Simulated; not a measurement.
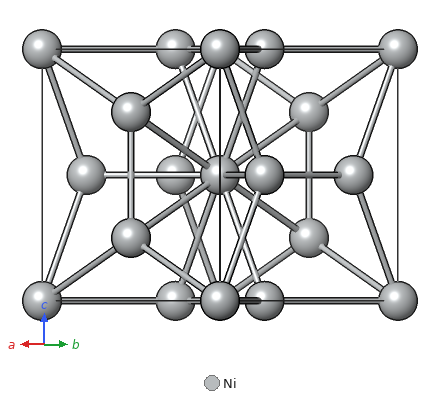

The structure, seen along [110]; the drawing may span several cells.

Given this structure, coordinates from a relaxation with DFT, revPBE, plane waves (420 eV) with PAW, scalar-relativistic; the starting structure was generated, so it need not be a known form of this composition, written in its standard cell:

Space group Pm-3n (No. 223). a = 4.493 Å, b = 4.493 Å, c = 4.493 Å, α = 90.00°, β = 90.00°, γ = 90.00°
| atom | site | symmetry | x | y | z |
| --- | --- | --- | --- | --- | --- |
| Ni | 2a | m-3. | 0.0000 | 0.0000 | 0.0000 |
| Ni | 6c | -4m.2 | 0.2500 | 0.0000 | 0.5000 |

**Predict the [110] zone-axis pattern (100 kV, kinematic, B = 0.3 Å²).**

The spots form a rectangular net whose two shortest vectors correspond to d = 3.18 Å and 2.25 Å, 90.0° apart. They are 1 -1 0 (itself too weak to see) and 0 0 2. The pattern has symmetry 2mm. A glide plane extinguishes reflections such as 1 -1 -1, 1 -1 1, 2 -2 -1; a screw axis and a glide plane both extinguish reflections such as 0 0 1, 0 0 3, 0 0 5; reflections such as 1 -1 0, 2 -2 0, 3 -3 0 are allowed by the space group alone, but for these atoms absent or too weak to see.

Strongest reflections with d > 0.80 Å, one of each family (|F|² from tabulated Gaussian fits of the electron scattering factors, times a small damping for the curvature of the Ewald sphere):

| hkl | d (Å) | I (strongest = 100) |
| --- | --- | --- |
| 0 0 2 | 2.247 | 100 |
| 0 0 4 | 1.123 | 95 |
| 1 -1 2 | 1.834 | 69 |
| 2 -2 2 | 1.297 | 34 |
| 3 -3 2 | 0.958 | 15 |

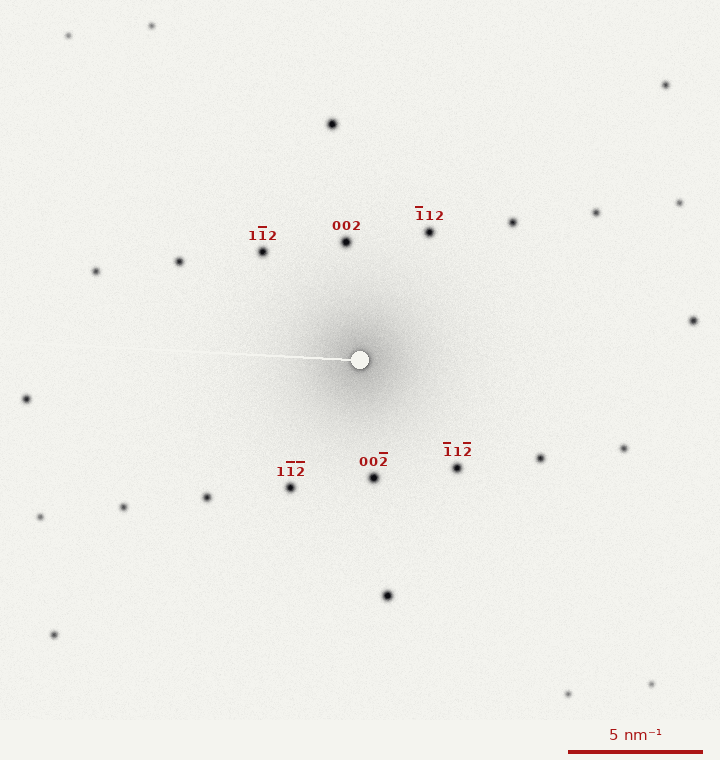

Calculated pattern, seen from the source side with [110] pointing towards the source.

The revPBE relaxation behind this (8 atoms in its input) needed 8.6 s of wall time on 4 threads of Arm Neoverse V2, with a peak memory of 0.53 GiB. The command was `dft run input.yaml --threads 4 --pin off --max-ram 8192MiB --backend cpu --events-out ev --progress --plain --runs-dir out`. The host was shared, and the program was a development build.
